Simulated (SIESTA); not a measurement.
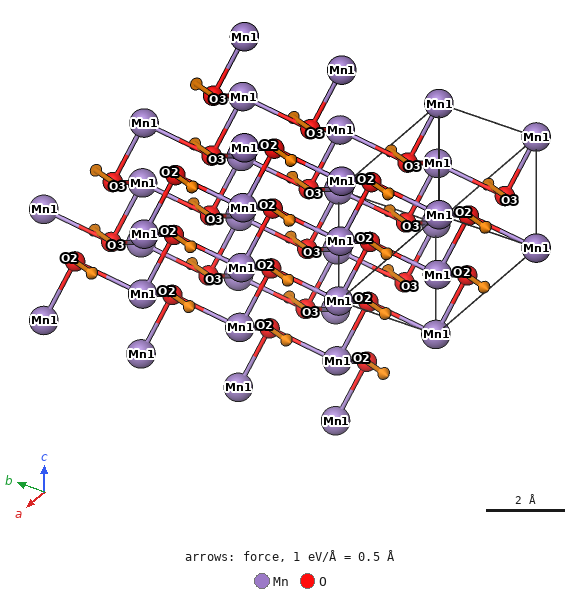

Starting geometry of crystalline MnO2 (a generated structure, set up in C2/m) with the computed forces as orange arrows. A ball-and-stick model of the conventional cell (2 times the calculation's cell), repeated 2 × 3 × 1 with one cell outlined, seen from a free direction. Lengths and directions refer to the drawn axes.

The run lets cell and atoms move.

The calculation used Kohn-Sham DFT of a periodic cell, PBE, DFT+U, PseudoDojo 0.4 standard, converted to PSML (SIESTA 5.4.2).

Input file:
```python
from ase import Atoms
from ase.calculators.siesta import Siesta
from ase.units import Ry, GPa
from ase.optimize import BFGS
from ase.filters import FrechetCellFilter

atoms = Atoms(
    ['Mn', 'O', 'O'],
    cell=[
        [2.43025023, -1.48979173, 0.0],
        [2.43025023, 1.48979173, 0.0],
        [-0.00239261, 0.0, 3.42716244],
    ],
    scaled_positions=[
        [0.0, 0.0, 0.0],
        [0.6879, 0.6879, 0.2889],
        [0.3121, 0.3121, 0.7111],
    ],
    pbc=True,
)

fdf = {
    'SCFMustConverge': False,
    'DM.InitSpin': ['  1   0.820', '  2   0.000', '  3   0.000'],
    'DFTU.ProjectorGenerationMethod': '2',
    'DFTU.Proj': ['Mn.1 1', 'n=3 2', '3.00 0.00', '2.3 0.15'],
    'DFTU.FirstIteration': 'true',
    'OccupationFunction': 'FD',
    'ElectronicTemperature': '0.05 eV',
    'MaxSCFIterations': '200',
    'SCF.Mixer.Method': 'Pulay',
    'SCF.Mixer.Weight': '0.1',
    'SCF.Mixer.History': '10',
    'SCF.DM.Tolerance': '5.0e-05',
    'SCF.H.Tolerance': '1.0e-03 eV',
    'WriteForces': 'true',
    'Charge.Mulliken': 'end',
}
calc = Siesta(
    label="MnO2",
    command="siesta < PREFIX.fdf > PREFIX.out",
    pseudo_path="pseudos",
    pseudo_qualifier="",
    xc=('GGA', 'PBE'),
    basis_set="DZP",
    mesh_cutoff=800 * Ry,
    energy_shift=0.002 * Ry,
    kpts=[8, 8, 6],
    spin="collinear",
    fdf_arguments=fdf,
)
atoms.calc = calc

opt = BFGS(FrechetCellFilter(atoms), trajectory="relax.traj")
converged = opt.run(fmax=0.01, steps=40)
print("converged:", converged)
print("cell (A):", atoms.cell.cellpar().round(5))
print("scaled positions:")
print(atoms.get_scaled_positions().round(6))
print(f"energy = {atoms.get_potential_energy():.6f} eV")
free = atoms.get_potential_energy(force_consistent=True)
print(f"free energy = {free:.6f} eV")
print("forces (eV/A):")
print(atoms.get_forces(apply_constraint=False).round(6))
print("stress (GPa, Voigt order, tension positive):", (atoms.get_stress() / GPa).round(4))
```

Command:
```bash
python run.py
```

**What follows when this structure is relaxed?**

It isn't relaxed: the largest force vector, on O atoms, is 2.90 eV/Å. The final displacements follow the starting forces only in part (cosine between the two patterns 0.84). The largest moves relative to the cell, 0.40 Å, are those of O2 and O3. O3 goes roughly along [1 0 3]. Mn stays in place. The volume changes by +39.8 %, with a 4.861 → 5.049 Å (+3.9 %), b 2.980 → 2.917 Å (−2.1 %), c 3.427 → 4.710 Å (+37.4 %), β 90.0° → 91.0°. Among the contacts that change: Mn1–O2 1.812 → 1.943 Å, Mn1–O2 (another image) 2.008 → 1.944 Å. The space group stays C2/m (No. 12). Over 18 geometry steps the energy falls by 454 meV per atom. The largest force component goes from 2.1 to 0.0061 eV/Å. The pressure goes from 35.71 to 0.05 GPa.

Time and hardware: the PBE+U cell relaxation behind this (3 atoms in its input) took 33 min of wall time on one thread of Arm Neoverse V1. The host was shared with other jobs.
